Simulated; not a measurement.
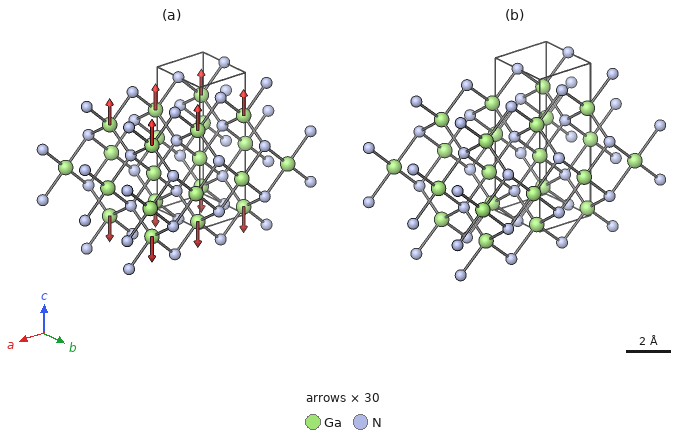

The structure of a crystal of GaN (a generated structure, set up in Pmmm) (coarse preliminary run) before (left) and after (right) a relaxation, at one scale. The red arrows give the displacements (the part carried along by the change of the cell is left out), magnified 30 times.

The picture is a ball-and-stick view of the cell of the calculation, repeated 3 × 2 × 1 with one cell outlined, seen from a free direction.

All numbers below come from DFT PBE, scalar-relativistic, plane waves, PAW.

Input file:
```yaml
crystal:
  lattice:
    - [2.70827747, 0.0, 0.0]
    - [0.0, 3.05701873, 0.0]
    - [0.0, 0.0, 7.06328731]
  atoms:
    - { symbol: Ga, position: [0.5, 0.5, 0.17804846] }
    - { symbol: Ga, position: [0.5, 0.5, 0.82195154] }
    - { symbol: Ga, position: [0.0, 0.0, 0.5] }
    - { symbol: "N", position: [0.5, 0.0, 0.32195154] }
    - { symbol: "N", position: [0.0, 0.5, 0.0] }
    - { symbol: "N", position: [0.5, 0.0, 0.67804846] }
basis:
  ecutwfc: 420
kpoints:
  mp_grid: { grid: [6, 6, 4] }
hamiltonian:
  xc: pbe
scf:
  occupations: { method: gaussian, width: 0.1 }
  lower_state_search: "off"
output:
  forces: true
  stress: true
  eigenvalues: true
relax:
  adjacent_minimum: "off"
  f_tol: 0.04
  max_steps: 70
  cell: { stress_tol: 0.4 }
```

Launched with:
```bash
dft run input.yaml --threads 1 --pin off --max-ram 2560MiB --backend cpu --events-out ev --progress --plain --runs-dir out
```

### Summarise the run.

The largest moves relative to the cell, 0.044 Å, are those of Ga1 and Ga2. Ga2 goes along +c. N stays in place. The volume changes by +24.6 %, with a 2.708 → 2.994 Å (+10.5 %), b 3.057 → 3.208 Å (+5.0 %), c 7.063 → 7.589 Å (+7.4 %). Some distances before and after: Ga3–N4 1.848 → 2.017 Å, Ga1–N5 1.848 → 1.987 Å, Ga1–N4 1.836 → 1.966 Å, Ga1–Ga2 2.515 → 2.614 Å. Among the angles between lasting bonds that change: Ga1–N5–Ga2 85.8° → 82.2°, Ga1–N5–Ga1 94.2° → 97.8°, N5–Ga2–N5 94.2° → 97.8°. The space group stays Pmmm (No. 47). After 5 accepted moves (8 points after the start) the energy has fallen by 403 meV per atom. The largest force component goes from 0.81 to 0.003 eV/Å. The pressure goes from 59.33 to 0.20 GPa. The line search rejected the trial step at point 4 of the run, counted from 0. At 2 points the geometry stayed and the basis and grid were re-selected for the new cell (energy shift of 19.7 meV per atom at most each time).

Limits of the set-up: the k-point mesh may be coarse for a cell with partly filled bands.

Timing: the PBE cell relaxation behind this (6 atoms in its input) took 63 s (wall time) on one thread of Arm Neoverse V1, with a peak memory of 0.39 GiB. The host was shared, and the program was a development build.
